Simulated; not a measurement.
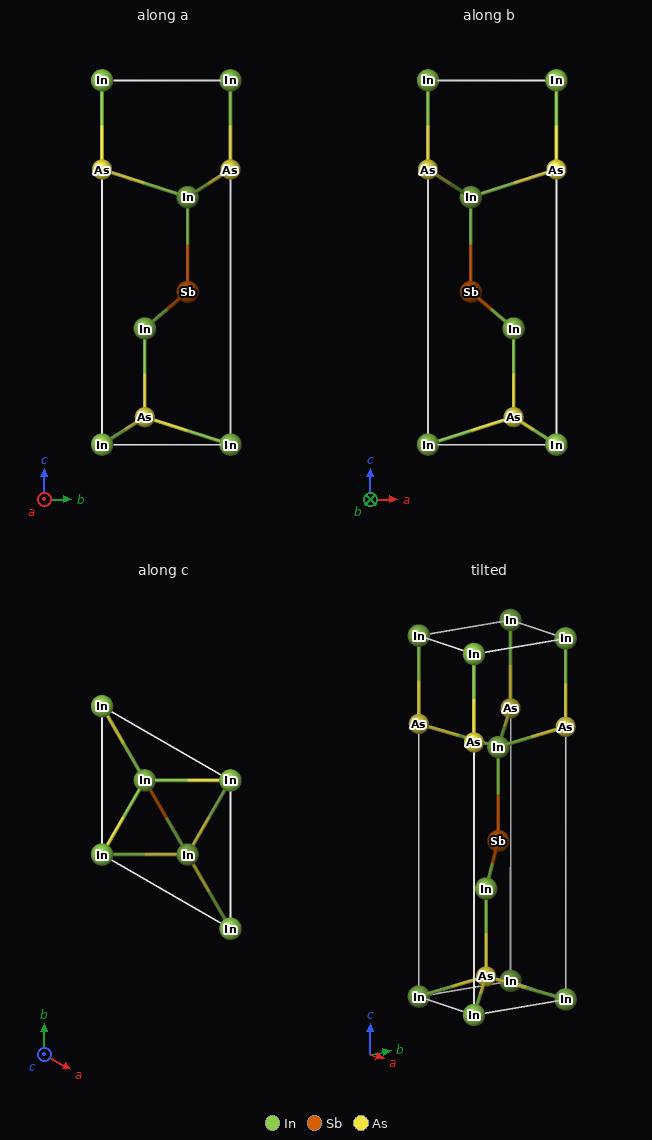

Structure drawing (ball-and-stick), viewed along the a axis, along the b axis, along the c axis and slightly off an axis. The lines enclose the conventional unit cell; boundary atoms appear with their images.

Lattice parameters: a = 4.3404 Å, b = 4.3404 Å, c = 10.6602 Å, α = 90.000°, β = 90.000°, γ = 120.000°.

Express the structure as a CIF with its space group and independent sites, with free fractional coordinates to two decimals.

Answer.
```cif
data_structure
_symmetry_space_group_name_H-M 'P 3 m 1'
_symmetry_Int_Tables_number 156
_cell_length_a 4.3404
_cell_length_b 4.3404
_cell_length_c 10.6602
_cell_angle_alpha 90.000
_cell_angle_beta 90.000
_cell_angle_gamma 120.000
_cell_volume 173.93
loop_
_atom_site_label
_atom_site_type_symbol
_atom_site_symmetry_multiplicity
_atom_site_Wyckoff_symbol
_atom_site_fract_x
_atom_site_fract_y
_atom_site_fract_z
_atom_site_occupancy
In1 In 1 a 0.00 0.00 0.00 1
In2 In 1 b 0.3333 0.6667 0.68 1
In3 In 1 c 0.6667 0.3333 0.32 1
Sb1 Sb 1 b 0.3333 0.6667 0.42 1
As1 As 1 a 0.00 0.00 0.76 1
As2 As 1 c 0.6667 0.3333 0.08 1
```

The initial geometry was a structure type filled with these elements by a generator (whether the compound takes this form wasn't checked). It was relaxed at fixed volume with the program, DFT PBE, scalar-relativistic, plane waves, PAW.

At this level of theory the run's own cell isn't at rest (compressed, at 5 GPa), so its distances can differ from those at equilibrium, the more so the softer the solid.

Run time: the PBE fixed-volume relaxation behind this (6 atoms in its input) took 79 s (wall time) on 4 threads of Arm Neoverse V1, with a peak memory of 0.82 GiB. The command was `dft run input.yaml --threads 4 --pin off --max-ram 8192MiB --backend cpu --events-out ev --progress --plain --runs-dir out`. The host was shared, so the time is rough. The program was a development build.
